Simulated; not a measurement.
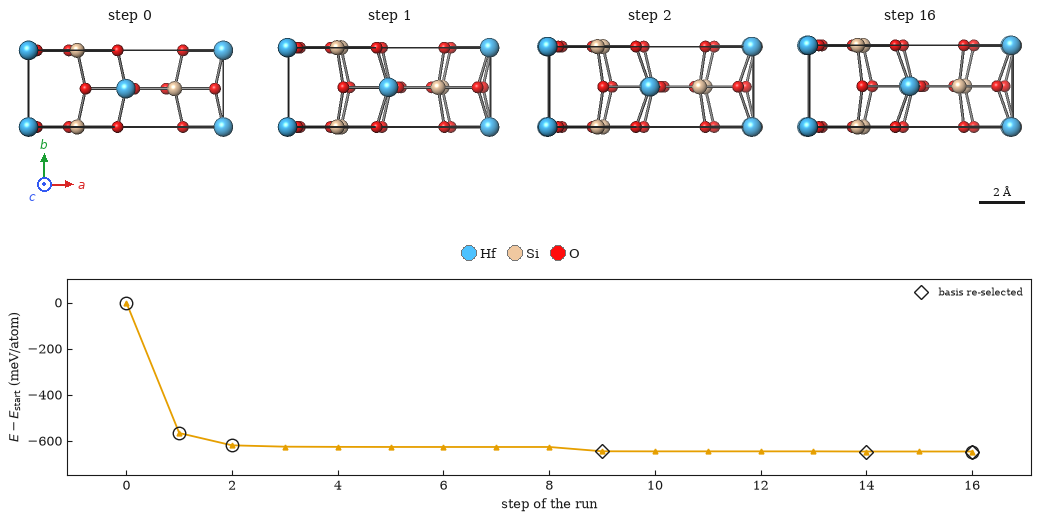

Frames of a relaxation of a crystal of HfSi₃O₈ (built on the anatase host type), marked on the history of the run. A ball-and-stick model of the conventional cell (2 times the calculation's cell), seen along the c axis. Lengths and directions refer to the drawn axes.

Method: DFT, PBE, plane waves, PAW.

Input
```yaml
crystal:
  lattice:
    - [4.7011926, -1.72105555, 0.0]
    - [4.7011926, 1.72105555, 0.0]
    - [-2.52023899, 0.0, 6.40631805]
  atoms:
    - { symbol: Hf, position: [0.0, 0.0, 0.0] }
    - { symbol: Si, position: [0.25, 0.25, 0.375] }
    - { symbol: O, position: [0.45715212, 0.45715212, 0.47857606] }
    - { symbol: O, position: [0.20715212, 0.20715212, 0.10357606] }
    - { symbol: O, position: [0.04284788, 0.04284788, 0.27142394] }
    - { symbol: O, position: [0.79284788, 0.79284788, 0.39642394] }
    - { symbol: Si, position: [0.0, 0.0, 0.5] }
    - { symbol: Si, position: [0.25, 0.25, 0.875] }
    - { symbol: O, position: [0.45715212, 0.45715212, 0.97857606] }
    - { symbol: O, position: [0.20715212, 0.20715212, 0.60357606] }
    - { symbol: O, position: [0.04284788, 0.04284788, 0.77142394] }
    - { symbol: O, position: [0.79284788, 0.79284788, 0.89642394] }
kpoints:
  mp_grid: { grid: [8, 8, 4] }
hamiltonian:
  xc: pbe
scf:
  occupations: { method: fermi_dirac, width: 0.02 }
relax:
  f_tol: 0.005
  cell: {}
```

Q: Describe the path.

A: The energy falls by 646 meV per atom in 13 accepted moves (16 points after the start). The largest force component goes from 12 to 0.0011 eV/Å. The pressure goes from 72.18 to 0.00 GPa. At 3 points the geometry stayed and the basis and grid were re-selected for the new cell (energy shift of 18.6 meV per atom at most each time). The atom that moves furthest relative to the cell is O9 (0.33 Å along [−3 0 −2]). By element the largest moves are O 0.33 Å, Si 0.15 Å, Hf 0.09 Å. The drawn cell changes as follows: a 9.402 → 9.799 Å (+4.2 %), b 3.442 → 3.666 Å (+6.5 %), c 6.884 → 7.300 Å (+6.0 %), β 111.5° → 110.9°; the volume changes by +18.2 %. Some distances before and after: Hf1–O12 1.813 → 2.137 Å, Hf1–Si2 2.783 → 3.095 Å, Hf1–O11 1.761 → 2.042 Å, Hf1–O4 1.813 → 2.093 Å. Bond angles that change, for instance: O9–Hf1–O9 155.4° → 140.4°, Hf1–O9–Hf1 155.4° → 140.4°, O4–Si8–O10 155.4° → 169.5°. The space group stays Cm (No. 8). Energy changes below include the shifts from bases selected anew. From step 0 to 1: O atoms move most (0.19 Å), volume +11.2 %, energy −566 meV per atom. From step 1 to 2: O9 moves most (0.11 Å), volume +3.8 %, energy −53.4 meV per atom. From step 2 to 16: O9 moves most (0.07 Å), volume +2.4 %, energy −26.8 meV per atom.

| step | E − E(0), meV/atom | largest force component, eV/Å | pressure, GPa | volume, Å³/atom | note |
| --- | --- | --- | --- | --- | --- |
| 0 | 0.00 | 11.5097 | 72.18 | 8.639 |  |
| 1 | -565.94 | 2.9117 | 15.77 | 9.611 |  |
| 2 | -619.35 | 0.8586 | 3.47 | 9.973 |  |
| 3 | -625.22 | 0.2371 | 0.08 | 10.094 |  |
| 4 | -626.09 | 0.1454 | -0.11 | 10.087 |  |
| 5 | -626.43 | 0.0565 | -0.03 | 10.088 |  |
| 6 | -626.51 | 0.0272 | -0.01 | 10.088 |  |
| 7 | -626.52 | 0.0133 | 0.00 | 10.087 |  |
| 8 | -626.52 | 0.0022 | 0.00 | 10.087 |  |
| 9 | -645.14 | 0.0122 | 2.56 | 10.087 | same geometry, new basis |
| 10 | -645.51 | 0.0872 | 0.28 | 10.196 |  |
| 11 | -645.50 | 0.0410 | -0.02 | 10.207 |  |
| 12 | -645.51 | 0.0138 | 0.00 | 10.207 |  |
| 13 | -645.51 | 0.0030 | 0.00 | 10.207 |  |
| 14 | -646.13 | 0.0029 | 0.05 | 10.207 | same geometry, new basis |
| 15 | -646.12 | 0.0011 | 0.00 | 10.209 |  |
| 16 | -646.13 | 0.0011 | 0.00 | 10.209 | same geometry, new basis |

Run time: the PBE relaxation behind this (12 atoms in its input) needed 49 s on one NVIDIA H100 GPU, with 2 threads of AMD EPYC 7R13 (Zen 3). The machine was shared, so the time is rough. The program was a development build.
